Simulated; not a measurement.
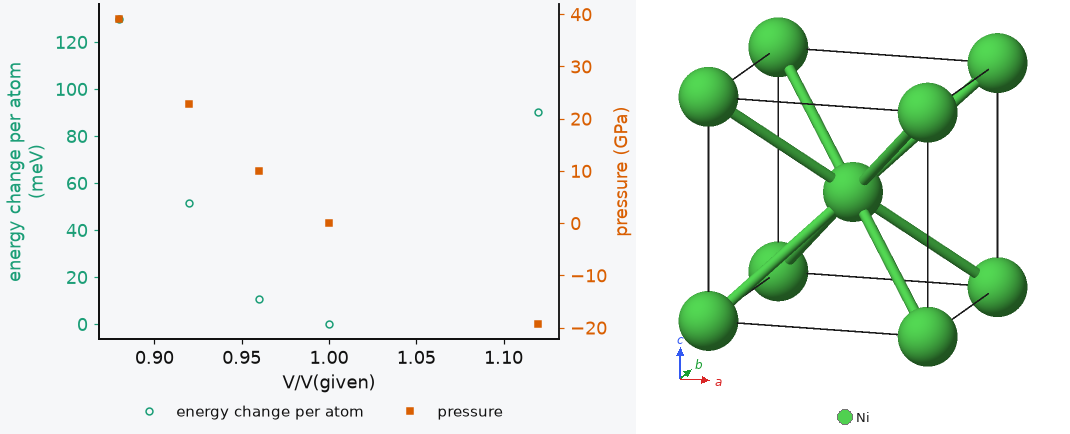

The picture above shows the energy change per atom and pressure against V/V(given) for Ni, space group Im-3m (No. 229). The conventional cell is drawn beside the plot.

Cell as given: a = 2.387 Å, b = 2.387 Å, c = 2.387 Å, α = 109.47°, β = 109.47°, γ = 109.47°; 1 atom.

Method: plane-wave DFT, scalar-relativistic PAW made under PBE with cores redone for the functional, no dispersion; the given relaxed cell is scaled uniformly, energy at zero smearing counts from the unscaled cell, pressure at the given Fermi-Dirac smearing is positive in compression. Level: r2SCAN, no spin polarisation.

wave cutoff 500 eV; smearing width 0.1 eV; k mesh 18×18×18.

V(given) is 10.47 Å³/atom.

The points at V/V(given) 1.04 and 1.08 are left out of the plot. What values does the calculation give there?

```tsv
V/V(given)	energy change per atom (meV)	pressure (GPa)
1.04	13	-8.07
1.08	44	-14.38
```

Keep in mind: held non-magnetic: a magnetic state may lie lower.

Run times: 7 timed runs behind this (r2SCAN equation of state) took 4.5 to 8.6 s of wall time each (median 6.3 s), on one thread of Intel Xeon Platinum 8259CL (Skylake/Cascade Lake). The hosts were shared with other jobs. The program was a development build.
